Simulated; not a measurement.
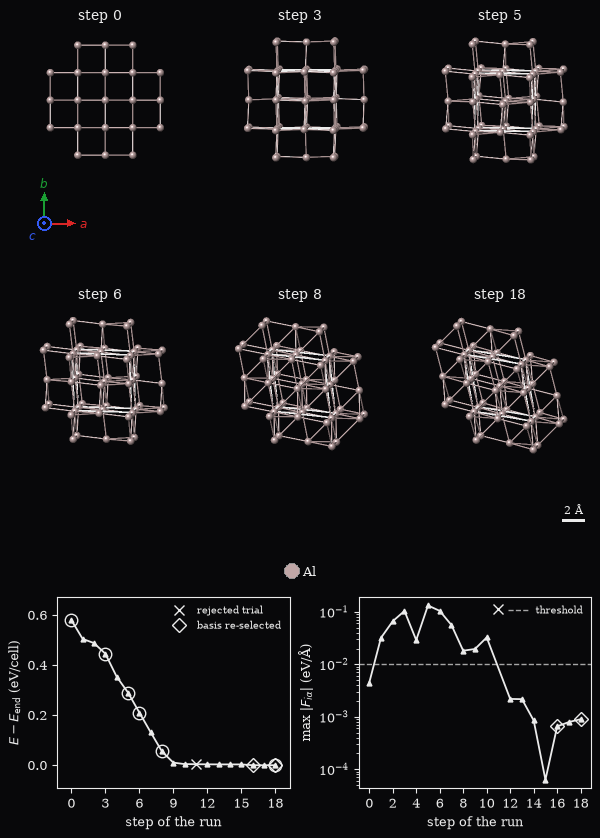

Frames of a relaxation of crystalline Al (a generated structure, set up in I4_1/amd), marked on the history of the run. Style: ball-and-stick. Shown: the conventional cell (2 times the calculation's cell), along the c axis. Lengths and directions refer to the drawn axes.

Phase: beta-Sn type.

Method: DFT, r2SCAN, plane waves (500 eV) with PAW, scalar-relativistic.

Input file:
```yaml
crystal:
  lattice:
    - [-2.517940941, 2.517940941, 1.3747957538]
    - [2.517940941, -2.517940941, 1.3747957538]
    - [2.517940941, 2.517940941, -1.3747957538]
  atoms:
    - { symbol: Al, position: [0.0, 0.0, 0.0] }
    - { symbol: Al, position: [0.75, 0.25, 0.5] }
hamiltonian:
  xc: r2scan
  pseudopotentials:
    kind: paw
    paw:
      Al: "pseudopotentials/Al.paw"
basis:
  ecutwfc: 500
  fft_grid_basis: typed
kpoints:
  mp_grid: { grid: [13, 13, 9], shift: [0, 0, 0] }
magnetization:
  spin_polarized: false
scf:
  occupations: { method: fermi_dirac, width: 0.1 }
relax:
  max_steps: 60
  f_tol: 0.01
  cell: {}
```

Command:
```bash
dft run input.yaml --threads 1 --pin off --max-ram 3584MiB --backend cpu --events-out ev --progress --plain --runs-dir out
```

> Describe the path.

Over 15 accepted moves (18 points after the start) the energy falls by 0.580 eV per cell of the calculation. Largest force component: 0.0045 eV/Å at the start, 0.0009 eV/Å at the end. The pressure goes from 5.77 to −0.01 GPa. The line search rejected the trial step at point 11 of the run, counted from 0. The SCF was repeated twice at an unchanged geometry on a basis and grid sized afresh for the cell, which shifted the energy by 3.2 meV per cell of the calculation at most. The largest moves relative to the cell, 0.097 Å, are those of Al1 and Al2. Al2 goes along [−1 1 0]. Cell: a = b 5.036 → 5.348 Å (+6.2 %), c 2.750 → 2.810 Å (+2.2 %), α 90.0° → 104.9°, β 90.0° → 104.9°, γ 90.0° → 107.6°. Volume −1.1 %. Some distances before and after: Al1–Al1 3.817 → 2.844 Å, Al1–Al2 3.255 → 2.810 Å, Al1–Al2 (another image) 2.610 → 2.795 Å, Al1–Al2 (another image) 2.610 → 2.748 Å. Among the angles between lasting bonds that change: Al2–Al1–Al2 94.0° → 62.3°, Al2–Al1–Al2 94.0° → 109.9°, Al1–Al1–Al2 74.7° → 89.7°. The space group (tolerance 0.01 Å) goes from I4_1/amd (No. 141) to C2/c (No. 15). Cost: 7.2 min on 1 thread of Intel(R) Xeon(R) Platinum 8259CL CPU @ 2.50GHz (Skylake/Cascade Lake), with other jobs on the host, peak memory 0.81 GiB. Energy changes below include the shifts from bases selected anew. From step 0 to 3: Al atoms move most (0.05 Å), volume +8.1 %, energy −0.135 eV per cell of the calculation. From step 3 to 5: Al atoms move most (0.07 Å), volume −3.1 %, energy −0.155 eV per cell of the calculation. From step 5 to 6: volume −1.6 %, energy −79.7 meV per cell of the calculation. From step 6 to 8: Al atoms move most (0.02 Å), volume −2.3 %, energy −0.156 eV per cell of the calculation. From step 8 to 18: volume −1.9 %, energy −54.9 meV per cell of the calculation.
